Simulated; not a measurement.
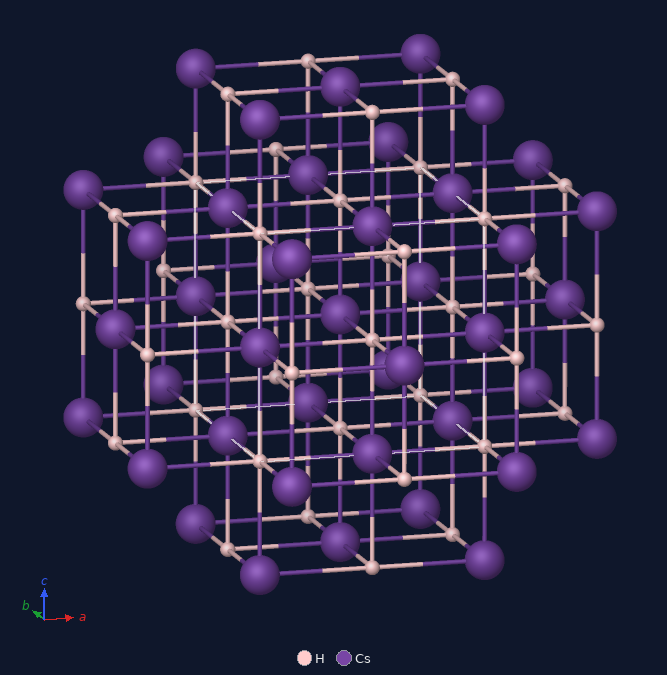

Ball-and-stick drawing of the structure, looking slightly off an axis. The frame is the drawn cell (a repeat of the simulation cell); atoms at its boundary are shown with their periodic copies. Outside the box, the atoms bonded to those within are drawn.

CsH, a = 6.439 Å, b = 6.439 Å, c = 6.439 Å, α = 90.05°, β = 89.95°, γ = 89.95°. Within 0.01 Å the space group is Fm-3m (No. 225), face-centred cubic: rock salt (NaCl type). Origin of the cell: a structure type filled with these elements by a generator (whether the compound takes this form wasn't checked). Earlier steps of the study may have refined or changed the cell and positions. It went into a calculation with the program.

This one geometry was computed with an electronic-structure code (DFT, plane waves, PAW) at three levels of theory: PBE, PBE with spin-orbit coupling and HSE06.

Q: How does the band gap change with the level of theory?

A: PBE with spin-orbit coupling: a gap of 2.36 eV, direct; PBE: a gap of 2.36 eV, direct; HSE06: a gap of 3.28 eV, direct.

Q: Collect the results in a table.

A:
| level | cutoff (eV) | k-mesh of the run's cell | gap (eV) | pressure (GPa) |
| --- | --- | --- | --- | --- |
| PBE | 420 | 9×9×9 | 2.36 | 0.0 |
| PBE with spin-orbit coupling | 420 | 9×9×9 | 2.36 | 0.0 |
| HSE06 | 420 | 6×6×6 | 3.28 | -0.1 |

Gaps are taken on the k-mesh, the band path or extra points of each run.

Wall-clock times with 2 atoms in the input: PBE single point, 12 s; PBE single point with spin-orbit coupling, 18 s; HSE06 single point, 4.1 min. They ran on one thread of Intel Xeon 6975P-C (Granite Rapids). The times give a sense of scale, and aren't a controlled comparison. The hosts were shared with other jobs. The program was a development build.
